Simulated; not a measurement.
## Geometry relaxation, with input and output: B3N (part 2 of 2)

B3N (Pm-3m, 4 atoms in the cell); DFT PBE, scalar-relativistic, plane waves, PAW, no spin polarisation; cutoff 420 eV, 14×14×14 k-mesh, Gaussian smearing of 0.1 eV. The structure was made by swapping elements on the sites of another compound; it need not be a known phase. It belongs to a series of runs on one base structure; here: anti-ReO3 type (Pm-3m, No. 221).

Geometry of the input (Å; fractional positions):
```
3.2886  0.0000  0.0000
0.0000  3.2886  0.0000
0.0000  0.0000  3.2886
B  0.5000  0.0000  0.0000
B  0.0000  0.5000  0.0000
B  0.0000  0.0000  0.5000
N  0.0000  0.0000  0.0000
```

The program's output, continued
```
relax step   6: F+E_penalty+E_count = -841.65584074 eV  Δ(F+E_penalty+E_count) = -2.040e-4 eV  max|allowed force component| = 2.239e-31 eV/Å  Δτ_max = 0.0000 Å  P = -0.003 GPa  Ω = 34.043 Å³  energy of the carried Pulay correction = +1.672e-4 eV  (4 SCF iters, dr2 threshold 1.11e-7 eV, accepted)
iter 1 solved again at ethr=6.31e-8 eV; its pass at ethr=3.10e-3 eV (dr2=8.83e-6 eV) is discarded
SCF iter   1: F=—  HF=-841.655623 eV  |F-HF|=—  |Δ(HF+E_count)|=         —  Δρ=1.02e-5  dr2=6.57e-9  ethr=6.31e-8  ⟨swp⟩=3.2  Hψ=11733  notcnv=0
preconditioner: auto → none  [metal: Δε(μ)=0.017 eV  Ē_g=11.561 eV  σ=0.100 eV  W_gap=0.09  n_scr=6 (ndim 8)  ℏωp=23.8 eV  f_vac=0.000  D(μ)=0.82/eV (n_scr^D=6)]
SCF iter   2: F=—  HF=-841.655650 eV  |F-HF|=—  |Δ(HF+E_count)|=   2.70e-5  Δρ=5.13e-6  dr2=2.59e-9  ethr=4.69e-11  ⟨swp⟩=2.2  Hψ=2217  notcnv=0
SCF iter   3: F=—  HF=-841.655650 eV  |F-HF|=—  |Δ(HF+E_count)|=   2.00e-9  Δρ=2.70e-6  dr2=6.40e-10  ethr=1.85e-11  ⟨swp⟩=2.0  Hψ=2033  notcnv=0
SCF iter   4: F=-841.655650 eV  HF=-841.655650 eV  |F-HF|=4.89e-12  |Δ(HF+E_count)|=  6.42e-10  Δρ=2.39e-7  dr2=6.31e-12  ethr=1.00e-12  ⟨swp⟩=3.2  Hψ=5508  notcnv=0
SCF 7 converged in 4 iterations: F = -841.655650 eV  dr2 = 6.31e-12
relax step   7: F+E_penalty+E_count = -841.65565025 eV  Δ(F+E_penalty+E_count) = +1.905e-4 eV  max|allowed force component| = 1.274e-31 eV/Å  Δτ_max = 0.0000 Å  P = -0.007 GPa  Ω = 34.043 Å³  stress off target by 7.36e-3 GPa  SCF on the basis re-selected at this cell (its energy is not comparable with the rows above)  (4 SCF iters)
```

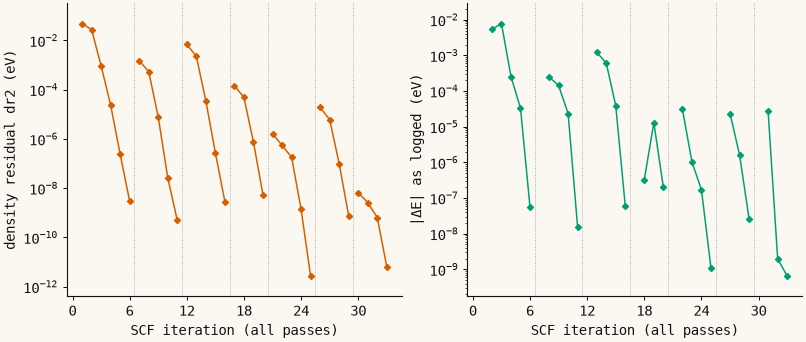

Fig. 1: Convergence of the self-consistent field: density residual dr2 and size of the energy change against the SCF iteration. The dotted lines part the SCF passes of the relaxation: geometry steps, rejected trials and re-solves on a re-selected basis. The 7 passes take 4 to 6 iterations each, 33 in all.

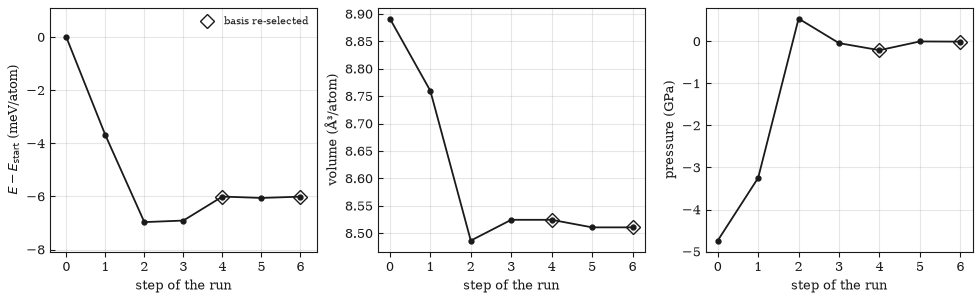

Fig. 2: Progress of the relaxation, step by step (the first geometry is step 0 here and step 1 in the log).

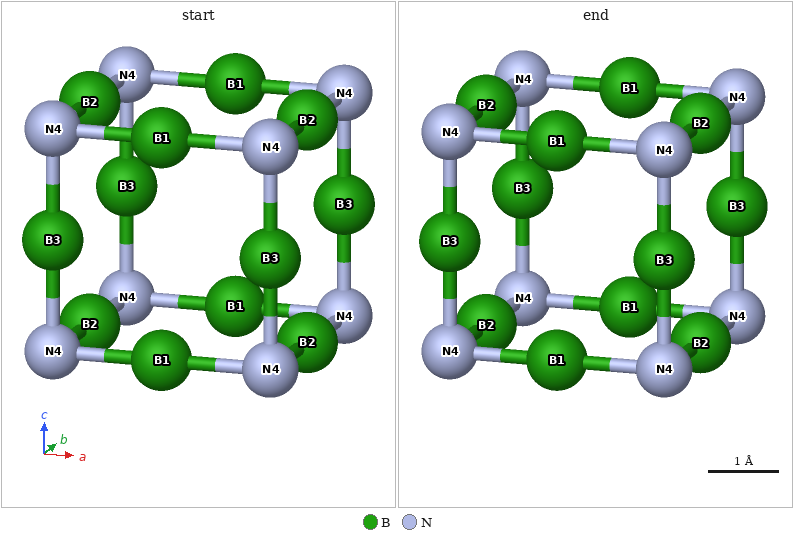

Fig. 3: Before (left) and after (right) the relaxation, at one scale (ball-and-stick view of the cell of the calculation, seen slightly off an axis). The energy falls by 6.1 meV per atom in 4 geometry steps. All forces vanish by symmetry, so only the cell relaxes. Pressure: −4.74 GPa at the start and −0.01 GPa at the end. No atom moves by more than 0.005 Å relative to the cell. The volume changes by −4.3 %, with a = b = c 3.289 → 3.241 Å (−1.4 %). Among the contacts that change: B1–N4 1.644 → 1.620 Å. The space group stays Pm-3m (No. 221). The energy change given includes the shifts at the re-selections in mid-walk, which come without any move. A last SCF at the same geometry on a re-selected plane-wave basis shifts the energy by +0.0 meV per atom. (Atoms are counted from 1 in the order of the input.)

```
basis re-selected at this cell: Δ(F+E_penalty+E_count) = +1.905e-4 eV, ΔP = -0.004 GPa vs the last step (what re-selecting the basis moved, of the pressure what is left beyond the Pulay correction that the steps carried, after the strain that the cell walked since its last selection, with what the two solves' SCF thresholds leave and, on support functions, any second-order correction that the steps lacked; it is no measure of the basis error at this ecutwfc). This SCF's stress stands 7.36e-3 GPa from its target on what of the cell is left free (relax.cell.stress_tol is 5.00e-2 GPa) and its largest allowed force component is 1.27e-31 eV/Å (relax.f_tol is 1.00e-2 eV/Å): within both
SCF converged after 4 iterations
Free energy (F): -841.655650 eV
Harris-Foulkes:  -841.655650 eV  (|F-HF|=4.89e-12)
Internal energy: -841.651533 eV  (E = F + TS)
E sigma→0 (E₀):  -841.653592 eV
Entropy (-TS):   -0.004117 eV (-1.029 meV/atom)
Fermi energy:    8.915836 eV
--- Per-component energies (eV) ---
  E_band       = -2.254342
  E_kinetic    = 265.536072
  E_local      = -378.795795  (includes V_loc(G=0)·N_el)
  E_nonlocal   = 82.136546
  E_hartree    = 119.871276
  E_xc         = -151.449208
  E_vxc        = -184.521397  (∫ρ·V_xc dr)
  E_paw        = -362.131594  (= ΣΔE_a)
  E_vpaw       = -26.352423  (= ΣTr[D̂ρ^β])
  E_aug_tail   = 0.000087  (compensation charges beyond the density's cutoff)
  E_ewald      = -416.818917
  E_smearing   = -0.004117  (= −TS)
  E_closure    = 0.000000  (closes the sum)
  Σ components = -841.655650   (vs F -841.655650, Δ=0.00e0)
--- Forces (eV/Å), atoms counted from 1 ---
  atom   1  B      0.00000000    -0.00000000    -0.00000000
  atom   2  B     -0.00000000     0.00000000     0.00000000
  atom   3  B     -0.00000000     0.00000000     0.00000000
  atom   4  N     -0.00000000    -0.00000000     0.00000000
  max |Σ_I F_I| component: 1.15e-31 eV/Å
--- Stress (GPa, compression-positive) ---
       -0.007358       0.000000       0.000000
        0.000000      -0.007358       0.000000
        0.000000       0.000000      -0.007358
  P = ⅓ Tr σ = -0.0074 GPa (-0.074 kbar)
--- Band table (eV; the first three rows and the last of 120) ---
  k-point 0: bands = ["-12.9659", "-2.1882", "-2.1882", "-2.1882", "3.4580", "7.2628", "7.2628", "11.8675", "11.8675", "11.8675", "13.2042"]
  k-point 1: bands = ["-12.9479", "-2.3450", "-2.1646", "-2.1646", "3.6198", "7.3044", "7.3335", "11.7839", "11.7839", "11.8724", "13.0708"]
  k-point 2: bands = ["-12.8966", "-2.7453", "-2.0976", "-2.0976", "4.0199", "7.4285", "7.5383", "11.4753", "11.4753", "11.9172", "12.7035"]
  k-point 119: bands = ["-12.0820", "-2.5582", "-2.5582", "-2.5582", "3.8765", "3.8765", "3.8765", "13.2586", "14.4192", "14.4192", "14.4192"]
--- Relaxed structure (5 steps of the walk, 5 accepted, 2 SCFs on fresh bases) ---
  F+E_penalty+E_count = -841.65565025 eV   max|allowed force component| = 1.274e-31 eV/Å   (the final SCF, on the basis selected at the relaxed cell)
  cell:  # Å, volume = 34.0429 Å³
    - [3.240974355749333, 1.4745401136714777e-34, -2.2469182684517753e-34]
    - [1.4745401136714777e-34, 3.240974355749333, 0.0]
    - [3.2098832406453934e-35, 0.0, 3.240974355749333]
  atoms:
    - { symbol: B, position: [0.5, -1.668076459349762e-38, 9.531865482163588e-39] }
    - { symbol: B, position: [-7.625492385621287e-38, 0.5, -2.859559644583338e-38] }
    - { symbol: B, position: [-2.2876477156841944e-37, 5.957415926295079e-38, 0.5] }
    - { symbol: N, position: [7.625492386040787e-38, -7.148899111429086e-39, 4.765932741020198e-38] }
```

Trajectory as extended XYZ (Å, eV, eV/Å), 7 frames, from step=1 to step=7
```
4
Lattice="3.2886 0.0000 0.0000 0.0000 3.2886 0.0000 0.0000 0.0000 3.2886" Properties=species:S:1:pos:R:3:forces:R:3 step=1 energy=-841.63162 pressure_GPa=-4.74
B     1.6443    0.0000    0.0000    0.0000   0.0000   0.0000
B     0.0000    1.6443    0.0000    0.0000   0.0000   0.0000
B     0.0000    0.0000    1.6443    0.0000   0.0000   0.0000
N     0.0000    0.0000    0.0000    0.0000   0.0000   0.0000
4
Lattice="3.2723 0.0000 0.0000 0.0000 3.2723 0.0000 0.0000 0.0000 3.2723" Properties=species:S:1:pos:R:3:forces:R:3 step=2 energy=-841.64636 pressure_GPa=-3.25
B     1.6361    0.0000    0.0000    0.0000   0.0000   0.0000
B     0.0000    1.6361    0.0000    0.0000   0.0000   0.0000
B     0.0000    0.0000    1.6361    0.0000   0.0000   0.0000
N     0.0000    0.0000    0.0000    0.0000   0.0000   0.0000
4
Lattice="3.2379 0.0000 0.0000 0.0000 3.2379 0.0000 0.0000 0.0000 3.2379" Properties=species:S:1:pos:R:3:forces:R:3 step=3 energy=-841.65948 pressure_GPa=0.54
B     1.6190    0.0000    0.0000    0.0000   0.0000   0.0000
B     0.0000    1.6190    0.0000    0.0000   0.0000   0.0000
B     0.0000    0.0000    1.6190    0.0000   0.0000   0.0000
N     0.0000    0.0000    0.0000    0.0000   0.0000   0.0000
4
Lattice="3.2427 0.0000 0.0000 0.0000 3.2427 0.0000 0.0000 0.0000 3.2427" Properties=species:S:1:pos:R:3:forces:R:3 step=4 energy=-841.65925 pressure_GPa=-0.04
B     1.6214    0.0000    0.0000    0.0000   0.0000   0.0000
B     0.0000    1.6214    0.0000    0.0000   0.0000   0.0000
B     0.0000    0.0000    1.6214    0.0000   0.0000   0.0000
N     0.0000    0.0000    0.0000    0.0000   0.0000   0.0000
4
Lattice="3.2427 0.0000 0.0000 0.0000 3.2427 0.0000 0.0000 0.0000 3.2427" Properties=species:S:1:pos:R:3:forces:R:3 step=5 energy=-841.65564 pressure_GPa=-0.21
B     1.6214    0.0000    0.0000    0.0000   0.0000   0.0000
B     0.0000    1.6214    0.0000    0.0000   0.0000   0.0000
B     0.0000    0.0000    1.6214    0.0000   0.0000   0.0000
N     0.0000    0.0000    0.0000    0.0000   0.0000   0.0000
4
Lattice="3.2410 0.0000 0.0000 0.0000 3.2410 0.0000 0.0000 0.0000 3.2410" Properties=species:S:1:pos:R:3:forces:R:3 step=6 energy=-841.65584 pressure_GPa=-0.00
B     1.6205    0.0000    0.0000    0.0000   0.0000   0.0000
B     0.0000    1.6205    0.0000    0.0000   0.0000   0.0000
B     0.0000    0.0000    1.6205    0.0000   0.0000   0.0000
N     0.0000    0.0000    0.0000    0.0000   0.0000   0.0000
4
Lattice="3.2410 0.0000 0.0000 0.0000 3.2410 0.0000 0.0000 0.0000 3.2410" Properties=species:S:1:pos:R:3:forces:R:3 step=7 energy=-841.65565 pressure_GPa=-0.01
B     1.6205    0.0000    0.0000    0.0000   0.0000   0.0000
B     0.0000    1.6205    0.0000    0.0000   0.0000   0.0000
B     0.0000    0.0000    1.6205    0.0000   0.0000   0.0000
N     0.0000    0.0000    0.0000    0.0000   0.0000   0.0000
```

Results in brief

| quantity | value |
| --- | --- |
| outcome | converged |
| space group (tolerance 0.01 Å) | Pm-3m (221) |
| electrons treated | 14 |
| free energy | −841.6557 eV |
| Fermi energy | 8.916 eV |
| gap on the k-point mesh | none (metallic) |
| pressure | −0.01 GPa |
| final volume | 34.04 Å³ |
| largest force (length of the vector) at the end | under 0.001 eV/Å |
| final cell | a = 3.241 Å, b = 3.241 Å, c = 3.241 Å, α = 90.00°, β = 90.00°, γ = 90.00° |
| wall time | 32 s |
| peak memory | 0.4 GiB |

Hardware: one thread of Intel Xeon Platinum 8259CL (Skylake/Cascade Lake). The host was shared with other jobs. The program was a development build.
